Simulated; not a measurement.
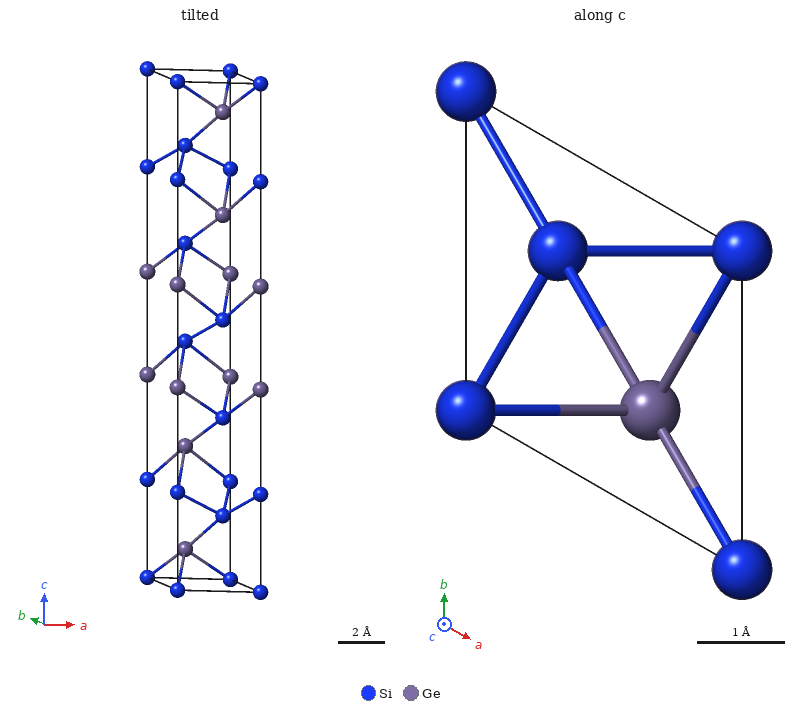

Ball-and-stick drawing of the structure, looking slightly off an axis and along the c axis. One conventional unit cell is framed, with atoms on its boundary repeated. Cell: a = 3.70 Å, b = 3.70 Å, c = 22.67 Å, α = 90.00°, β = 90.00°, γ = 120.00°.

Starting structure: a structure type filled with these elements by a generator (whether the compound takes this form wasn't checked). Earlier steps of the study may have refined or changed the cell and positions. The program was used for an electronic-structure calculation on it.

> Explain the picture.

The stoichiometry is Si3Ge2. It belongs to space group R-3m (No. 166) and has a rhombohedral (trigonal R) lattice. The cell has 15 atoms, namely 9 Si, 6 Ge. The neighbours of Ge are six Si in an octahedral arrangement at about 2.6 to 2.7 Å. Si takes two kinds of site: 3a with six Ge in an octahedral arrangement at about 2.6 Å; 6c with three Ge and three Si in a distorted octahedral arrangement (about 2.7 Å to Ge, 2.4 Å to Si). The bonds build a three-dimensional framework.

Electronic-structure method: unnamed code, DFT PBE, scalar-relativistic, plane waves, PAW. Parameters: a kinetic-energy cutoff of 420 eV, k-points about 0.17 Å⁻¹ apart, Gaussian smearing of 0.1 eV, no spin polarisation.

> Does it come out as a metal, or with a gap?

No gap: in this calculation bands cross the Fermi level.

> Give the Bader charge of each element.

Si 0.00 e; Ge 0.00 e.

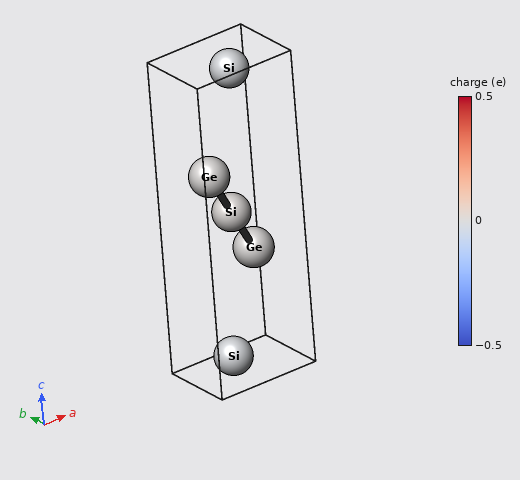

The atoms coloured by those charges. The run's cell of 5 atoms is drawn in a reduced setting, so axes and origin can differ from the first picture.

> Is this the optimised geometry for these settings?

Yes. All forces vanish to within 0.01 eV/Å. The pressure is 0.0 GPa, close to zero.

The PBE single point behind this (5 atoms in its input) took 92 s of wall time on one thread of AMD EPYC 7R43 (Zen 3), with a peak memory of 0.88 GiB. Command: `dft run input.yaml --threads 1 --pin off --max-ram 2560MiB --backend cpu --events-out ev --progress --plain --runs-dir out`. The host was shared with other jobs. The program was a development build.
